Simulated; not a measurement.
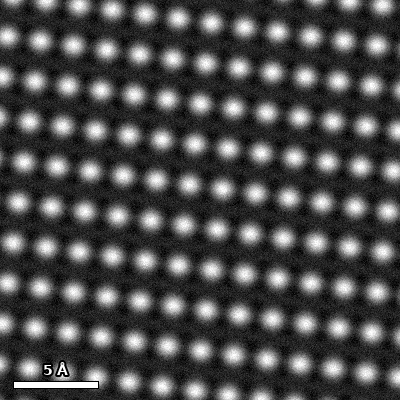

HRTEM-like image of YN (P6_3/mmc, No. 194) along [210]. Simulated in the weak-phase-object approximation with neutral-atom potentials: 200 kV, Cs = −40 µm, defocus +120 Å (negative is underfocus), defocus spread 15 Å, aperture 0.96 1/Å. Shot noise was added. Structure used: the end point of a relaxation with DFT PBEsol, scalar-relativistic, plane waves, PAW; the starting structure was generated, so it need not be a known form of this composition.

Q: What point resolution do these settings give, and which lattice spacings pass?

A: About 1.0 Å (0.66 |Cs|^(1/4) λ^(3/4) with λ = 0.0251 Å). The spacings that carry visible contrast are {002} at 2.43 Å, {110} at 1.99 Å, {112} at 1.54 Å, {004} at 1.22 Å.

Q: Do the atom columns appear dark or bright, and why?

A: Bright. With negative Cs and overfocus sin χ is positive over the pass band, so the strongest columns (Y + N) come out brighter than the background.

The PBEsol cell relaxation behind this (4 atoms in its input) took 52 s on 4 threads (processor not recorded). The program was a development build.
